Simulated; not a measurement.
Single-point calculation of Ga48O72 (part 2 of 2)

Ga48O72 (C2/m, 120 atoms in the cell); DFT, PBEsol, PAW, plane waves; cutoff 420 eV, 1×1×1 k-mesh, Fermi–Dirac smearing of 0.01 eV. The structure was built on a prototype by a generator.

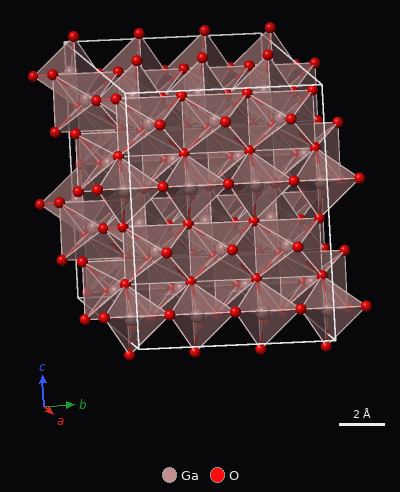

**Figure 1.** The structure (polyhedral view of the cell of the calculation, seen slightly off an axis; polyhedra are completed across the faces of the cell).

## The program's output, continued
```
--- Forces (eV/Å), atoms counted from 1 ---
  atom   1  Ga    -0.00331853     0.00000000    -0.01021489
  atom   2  Ga    -0.00331853     0.00000000    -0.01021489
  atom   3  Ga    -0.00331853     0.00000000    -0.01021489
  atom   4  Ga    -0.00331853     0.00000000    -0.01021489
  atom   5  Ga    -0.00331853     0.00000000    -0.01021489
  atom   6  Ga    -0.00331853     0.00000000    -0.01021489
  atom   7  Ga     0.00059260     0.00000000    -0.00418879
  atom   8  Ga     0.00059260     0.00000000    -0.00418879
  atom   9  Ga     0.00059260    -0.00000000    -0.00418879
  atom  10  Ga     0.00059260     0.00000000    -0.00418879
  atom  11  Ga     0.00059260     0.00000000    -0.00418879
  atom  12  Ga     0.00059260     0.00000000    -0.00418879
  atom  13  Ga     0.00331853     0.00000000     0.01021489
  atom  14  Ga     0.00331853     0.00000000     0.01021489
  atom  15  Ga     0.00331853     0.00000000     0.01021489
  atom  16  Ga     0.00331853    -0.00000000     0.01021489
  atom  17  Ga     0.00331853    -0.00000000     0.01021489
  atom  18  Ga     0.00331853    -0.00000000     0.01021489
  atom  19  Ga    -0.00331853     0.00000000    -0.01021489
  atom  20  Ga    -0.00331853     0.00000000    -0.01021489
  atom  21  Ga    -0.00331853     0.00000000    -0.01021489
  atom  22  Ga    -0.00331853     0.00000000    -0.01021489
  atom  23  Ga    -0.00331853     0.00000000    -0.01021489
  atom  24  Ga    -0.00331853     0.00000000    -0.01021489
  atom  25  Ga     0.00059260    -0.00000000    -0.00418879
  atom  26  Ga     0.00059260    -0.00000000    -0.00418879
  atom  27  Ga     0.00059260    -0.00000000    -0.00418879
  atom  28  Ga     0.00059260     0.00000000    -0.00418879
  atom  29  Ga     0.00059260     0.00000000    -0.00418879
  atom  30  Ga     0.00059260     0.00000000    -0.00418879
  atom  31  Ga    -0.00059260    -0.00000000     0.00418879
  atom  32  Ga    -0.00059260    -0.00000000     0.00418879
  atom  33  Ga    -0.00059260     0.00000000     0.00418879
  atom  34  Ga    -0.00059260    -0.00000000     0.00418879
  atom  35  Ga    -0.00059260    -0.00000000     0.00418879
  atom  36  Ga    -0.00059260    -0.00000000     0.00418879
  atom  37  Ga     0.00331853     0.00000000     0.01021489
  atom  38  Ga     0.00331853     0.00000000     0.01021489
  atom  39  Ga     0.00331853     0.00000000     0.01021489
  atom  40  Ga     0.00331853    -0.00000000     0.01021489
  atom  41  Ga     0.00331853    -0.00000000     0.01021489
  atom  42  Ga     0.00331853    -0.00000000     0.01021489
  atom  43  Ga    -0.00059260    -0.00000000     0.00418879
  atom  44  Ga    -0.00059260    -0.00000000     0.00418879
  atom  45  Ga    -0.00059260     0.00000000     0.00418879
  atom  46  Ga    -0.00059260    -0.00000000     0.00418879
  atom  47  Ga    -0.00059260     0.00000000     0.00418879
  atom  48  Ga    -0.00059260    -0.00000000     0.00418879
  atom  49  O      0.01843479     0.00000000     0.02245814
  atom  50  O      0.01843479     0.00000000     0.02245814
  atom  51  O      0.01843479     0.00000000     0.02245814
  atom  52  O      0.01843479     0.00000000     0.02245814
  atom  53  O      0.01843479    -0.00000000     0.02245814
  atom  54  O      0.01843479     0.00000000     0.02245814
  atom  55  O     -0.01602759    -0.00000000    -0.02820177
  atom  56  O     -0.01602759    -0.00000000    -0.02820177
  atom  57  O     -0.01602759    -0.00000000    -0.02820177
  atom  58  O     -0.01602759    -0.00000000    -0.02820177
  atom  59  O     -0.01602759    -0.00000000    -0.02820177
  atom  60  O     -0.01602759    -0.00000000    -0.02820177
  atom  61  O     -0.00315337    -0.00000000     0.00622632
  atom  62  O     -0.00315337     0.00000000     0.00622632
  atom  63  O     -0.00315337    -0.00000000     0.00622632
  atom  64  O     -0.00315337    -0.00000000     0.00622632
  atom  65  O     -0.00315337    -0.00000000     0.00622632
  atom  66  O     -0.00315337     0.00000000     0.00622632
  atom  67  O     -0.01843479    -0.00000000    -0.02245814
  atom  68  O     -0.01843479     0.00000000    -0.02245814
  atom  69  O     -0.01843479    -0.00000000    -0.02245814
  atom  70  O     -0.01843479    -0.00000000    -0.02245814
  atom  71  O     -0.01843479     0.00000000    -0.02245814
  atom  72  O     -0.01843479     0.00000000    -0.02245814
  atom  73  O      0.01843479     0.00000000     0.02245814
  atom  74  O      0.01843479     0.00000000     0.02245814
  atom  75  O      0.01843479    -0.00000000     0.02245814
  atom  76  O      0.01843479    -0.00000000     0.02245814
  atom  77  O      0.01843479     0.00000000     0.02245814
  atom  78  O      0.01843479     0.00000000     0.02245814
  atom  79  O      0.01602759     0.00000000     0.02820177
  atom  80  O      0.01602759     0.00000000     0.02820177
  atom  81  O      0.01602759     0.00000000     0.02820177
  atom  82  O      0.01602759     0.00000000     0.02820177
  atom  83  O      0.01602759     0.00000000     0.02820177
  atom  84  O      0.01602759     0.00000000     0.02820177
  atom  85  O     -0.01602759     0.00000000    -0.02820177
  atom  86  O     -0.01602759    -0.00000000    -0.02820177
  atom  87  O     -0.01602759    -0.00000000    -0.02820177
  atom  88  O     -0.01602759    -0.00000000    -0.02820177
  atom  89  O     -0.01602759    -0.00000000    -0.02820177
  atom  90  O     -0.01602759     0.00000000    -0.02820177
  atom  91  O      0.00315337     0.00000000    -0.00622632
  atom  92  O      0.00315337     0.00000000    -0.00622632
  atom  93  O      0.00315337     0.00000000    -0.00622632
  atom  94  O      0.00315337     0.00000000    -0.00622632
  atom  95  O      0.00315337     0.00000000    -0.00622632
  atom  96  O      0.00315337     0.00000000    -0.00622632
  atom  97  O     -0.00315337    -0.00000000     0.00622632
  atom  98  O     -0.00315337    -0.00000000     0.00622632
  atom  99  O     -0.00315337     0.00000000     0.00622632
  atom 100  O     -0.00315337    -0.00000000     0.00622632
  atom 101  O     -0.00315337     0.00000000     0.00622632
  atom 102  O     -0.00315337     0.00000000     0.00622632
  atom 103  O     -0.01843479     0.00000000    -0.02245814
  atom 104  O     -0.01843479     0.00000000    -0.02245814
  atom 105  O     -0.01843479     0.00000000    -0.02245814
  atom 106  O     -0.01843479     0.00000000    -0.02245814
  atom 107  O     -0.01843479     0.00000000    -0.02245814
  atom 108  O     -0.01843479     0.00000000    -0.02245814
  atom 109  O      0.01602759     0.00000000     0.02820177
  atom 110  O      0.01602759     0.00000000     0.02820177
  atom 111  O      0.01602759     0.00000000     0.02820177
  atom 112  O      0.01602759     0.00000000     0.02820177
  atom 113  O      0.01602759     0.00000000     0.02820177
  atom 114  O      0.01602759    -0.00000000     0.02820177
  atom 115  O      0.00315337    -0.00000000    -0.00622632
  atom 116  O      0.00315337     0.00000000    -0.00622632
  atom 117  O      0.00315337     0.00000000    -0.00622632
  atom 118  O      0.00315337     0.00000000    -0.00622632
  atom 119  O      0.00315337     0.00000000    -0.00622632
  atom 120  O      0.00315337     0.00000000    -0.00622632
  max |Σ_I F_I| component: 1.47e-16 eV/Å
--- Stress (GPa, compression-positive) ---
       -0.624773      -0.000000      -0.146145
       -0.000000       0.715508       0.000000
       -0.146145       0.000000      -0.080237
  P = ⅓ Tr σ = 0.0035 GPa (0.035 kbar)
--- Band table (eV) ---
  k-point 0: bands = ["-10.8789", "-10.6007", "-10.5308", "-10.4700", "-10.3566", "-10.1829", "-10.1829", "-10.1348", "-10.0443", "-9.9982", ... 438 levels left out ..., "6.1916", "6.1916", "6.2894", "6.3685", "6.3723", "6.3789", "6.3789", "6.4116", "6.4411", "6.4579", "6.5204", "6.5204", "6.5310", "6.6543", "6.6543", "6.7050", "6.7165", "6.7165", "6.7235", "6.7235", "6.7243", "6.7372", "6.7372", "6.7377", "6.7377", "6.7705", "6.7705", "6.7922", "6.7922",
      "6.8183", "6.8183", "6.8606", "6.9904", "7.0504", "7.0542", "7.0542", "7.0762", "7.0762", "7.0939", "7.0939", "7.1030", "7.1030", "7.1239", "7.1239", "7.2386", "7.2460", "7.2460", "7.2582", "7.2582", "7.2694", "7.2729", "7.2813", "7.2820", "7.2851", "7.2985", "7.3105", "7.3453", "7.3562", "7.3562", "7.3582", "7.4408", "7.4408", "7.4547", "7.4661", "7.5058", "7.5058", "7.5369", "7.5745", "7.5745",
      "7.5993", "7.5993", "7.6522", "7.6645", "7.8042", "7.8753", "7.8753", "7.8922", "7.8922", "7.9398", "7.9469", "10.1706", "12.3690", "12.5586", "12.6080", "12.6935", "12.9696", "13.0982", "13.4761", "13.5028", "13.5028", "13.5835", "13.6095", "13.6095", "13.7826", "13.7826", "13.9721", "13.9721", "14.0206", "14.0215", "14.0215", "14.0375", "14.0375", "14.1671", "14.1671", "14.3246", "14.3375", "14.4862", "14.5002", "14.5002",
      "14.5118", "14.5282", "14.6501", "14.6501", "14.7690", "14.7977", "14.7977", "14.9864", "15.1685", "15.1685", "15.3012", "15.3012", "15.3222", "15.3222", "15.3592", "15.3933", "15.3933", "15.5226", "15.5357", "15.5891", "15.7339", "15.9957", "15.9957", "16.0632", "16.0632", "16.1017", "16.4924", "16.5314", "16.5314", "16.5838", "16.5838", "16.7203", "16.7203", "16.7615", "16.7615", "16.8171", "16.8171", "16.9773", "16.9909", "16.9909",
      "17.0692", "17.0692", "17.1577", "17.1698", "17.1698", "17.2287", "17.2349", "17.2349", "17.3274", "17.3274", "17.3606", "17.4037", "17.4037", "17.5173", "17.6185", "17.6939", "17.6947", "17.6947", "17.7078", "17.7078", "17.7634", "17.7634", "17.8721", "17.8721", "17.9736", "18.0081", "18.0081", "18.1805", "18.1805", "18.5255", "18.5255", "18.5751", "18.5751", "18.7661", "18.8057", "18.8057", "18.9725", "19.0355", "19.0355", "19.0996",
      "19.0996", "19.1979", "19.1979", "19.2705", "19.2705", "19.3759", "19.3914", "19.3914", "19.4152", "19.4152", "19.4448"]
--- Löwdin populations: 120 sites ---
  site symbol       q [e]
     0     Ga     11.9754
     1     Ga     11.9754
     2     Ga     11.9754
     3     Ga     11.9754
     4     Ga     11.9754
     5     Ga     11.9754
     6     Ga     12.0012
     7     Ga     12.0012
     8     Ga     12.0012
     9     Ga     12.0012
    10     Ga     12.0012
    11     Ga     12.0012
    12     Ga     11.9754
    13     Ga     11.9754
    14     Ga     11.9754
    15     Ga     11.9754
    16     Ga     11.9754
    17     Ga     11.9754
    18     Ga     11.9754
    19     Ga     11.9754
    20     Ga     11.9754
    21     Ga     11.9754
    22     Ga     11.9754
    23     Ga     11.9754
    24     Ga     12.0012
    25     Ga     12.0012
    26     Ga     12.0012
    27     Ga     12.0012
    28     Ga     12.0012
    29     Ga     12.0012
    30     Ga     12.0012
    31     Ga     12.0012
    32     Ga     12.0012
    33     Ga     12.0012
    34     Ga     12.0012
    35     Ga     12.0012
    36     Ga     11.9754
    37     Ga     11.9754
    38     Ga     11.9754
    39     Ga     11.9754
    40     Ga     11.9754
    41     Ga     11.9754
    42     Ga     12.0012
    43     Ga     12.0012
    44     Ga     12.0012
    45     Ga     12.0012
    46     Ga     12.0012
    47     Ga     12.0012
    48      O      6.6392
    49      O      6.6392
    50      O      6.6392
    51      O      6.6392
    52      O      6.6392
    53      O      6.6392
    54      O      6.6126
    55      O      6.6126
    56      O      6.6126
    57      O      6.6126
    58      O      6.6126
    59      O      6.6126
    60      O      6.6326
    61      O      6.6326
    62      O      6.6326
    63      O      6.6326
    64      O      6.6326
    65      O      6.6326
    66      O      6.6392
    67      O      6.6392
    68      O      6.6392
    69      O      6.6392
    70      O      6.6392
    71      O      6.6392
    72      O      6.6392
    73      O      6.6392
    74      O      6.6392
    75      O      6.6392
    76      O      6.6392
    77      O      6.6392
    78      O      6.6126
    79      O      6.6126
    80      O      6.6126
    81      O      6.6126
    82      O      6.6126
    83      O      6.6126
    84      O      6.6126
    85      O      6.6126
    86      O      6.6126
    87      O      6.6126
    88      O      6.6126
    89      O      6.6126
    90      O      6.6326
    91      O      6.6326
    92      O      6.6326
    93      O      6.6326
    94      O      6.6326
    95      O      6.6326
    96      O      6.6326
    97      O      6.6326
    98      O      6.6326
    99      O      6.6326
   100      O      6.6326
   101      O      6.6326
   102      O      6.6392
   103      O      6.6392
   104      O      6.6392
   105      O      6.6392
   106      O      6.6392
   107      O      6.6392
   108      O      6.6126
   109      O      6.6126
   110      O      6.6126
   111      O      6.6126
   112      O      6.6126
   113      O      6.6126
   114      O      6.6326
   115      O      6.6326
   116      O      6.6326
   117      O      6.6326
   118      O      6.6326
   119      O      6.6326
  spilling = 0.003159 (of n_electrons = 1056.000000)
```

## Key numbers

- outcome: converged
- space group (tolerance 0.01 Å): C2/m (12)
- electrons treated: 1056
- free energy: −220100.1241 eV
- Fermi energy: 9.061 eV
- pressure: 0.00 GPa
- largest force (length of the vector): 0.032 eV/Å
- wall time: 5.5 s (CPU time 11 s)
- peak memory: 2.3 GiB

## Remarks

The program warns: the structure was made exactly symmetric. The k-point mesh may be coarse for a cell of this size, so the results may not be converged.
